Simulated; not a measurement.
System: Zn₂SeS (ordered alloy on zincblende lattice), space group P-4m2 (No. 115), 4 atoms in the cell, relaxed with r2SCAN; a = 3.909 Å, c = 5.523 Å (tetragonal axes). Starting point: HSE06, built-in PAW set, no spin polarisation, no spin-orbit coupling, 4×4×2 k mesh, 420 eV cutoff, fixed occupations. Many-body step: G0W0 with empty bands 317, screening cutoff 140 eV and frequency treatment contour deformation.

In HSE06 the smallest gap over these k points is 2.77 eV, with direct gaps of 2.77 eV at Γ, 4.45 eV at R and 5.95 eV at M.

What does G0W0 give?

Answer. Over the k points that were corrected, the smallest gap goes from 2.77 eV in HSE06 (direct at Γ) to 3.27 eV in G0W0 (direct at Γ), a change of +0.50 eV (+18 %). Counted from the valence top, the lowest empty level moves by +0.50 eV at Γ, +0.52 eV at R and +0.40 eV at M; over the 6 points that were corrected the shifts run from +0.40 to +0.54 eV: a spread of 0.14 eV on a mean of 0.48 eV, so one scissor shift describes this level only roughly. Only two empty levels a point were corrected, so a higher one could drop under them. The top filled level also moves against the valence top, by −0.09 eV at M. The quasiparticle weight (renormalisation factor) lies between 0.79 and 0.83 for the top filled and first empty levels.

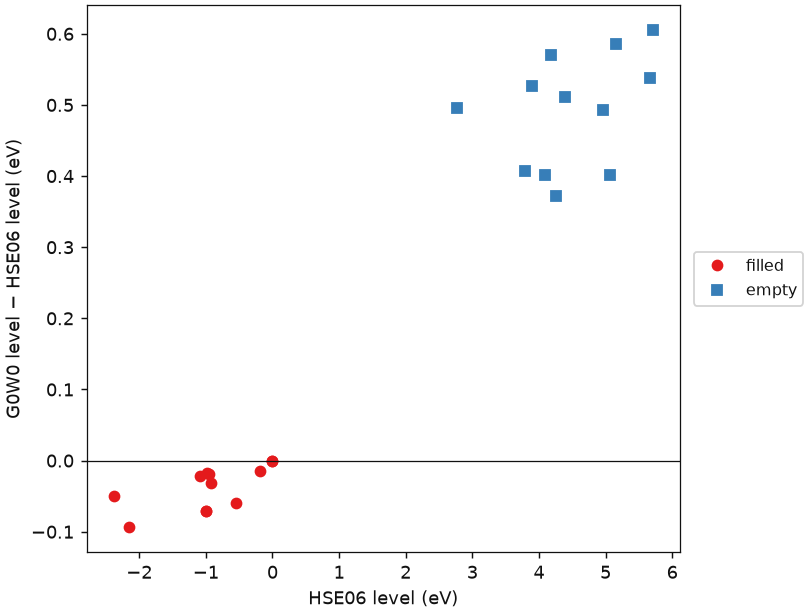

Change of each level from HSE06 to G0W0 against its HSE06 energy, both sets counted from their own valence top.

| k point | HSE06 direct gap (eV) | G0W0 direct gap (eV) |
| --- | --- | --- |
| Γ | 2.77 | 3.27 |
| R | 4.45 | 5.04 |
| M | 5.95 | 6.45 |

The k mesh is coarse (spacing up to 0.57 Å⁻¹), so the values aren't converged, least of all with exact exchange. The filled d shell of Zn makes GW gaps converge slowly, so they lie under their value at the basis limit. Spin-orbit coupling is left out, which matters for Se. The PAW data sets were made with another functional. The cell was built by a generator and needn't be a form met in nature. Bands, cutoffs and mesh are finite, so these values aren't at the basis limit.

The run behind this (4 atoms in its input) needed 5.5 min on 2 threads of Arm Neoverse V1, with a peak memory of 1.4 GiB. Launch command: `dft run input.yaml --threads 2 --pin off --max-ram 3686MiB --backend cpu --events-out ev --progress --plain --runs-dir out`. The host was shared with other jobs. The program was a development build.
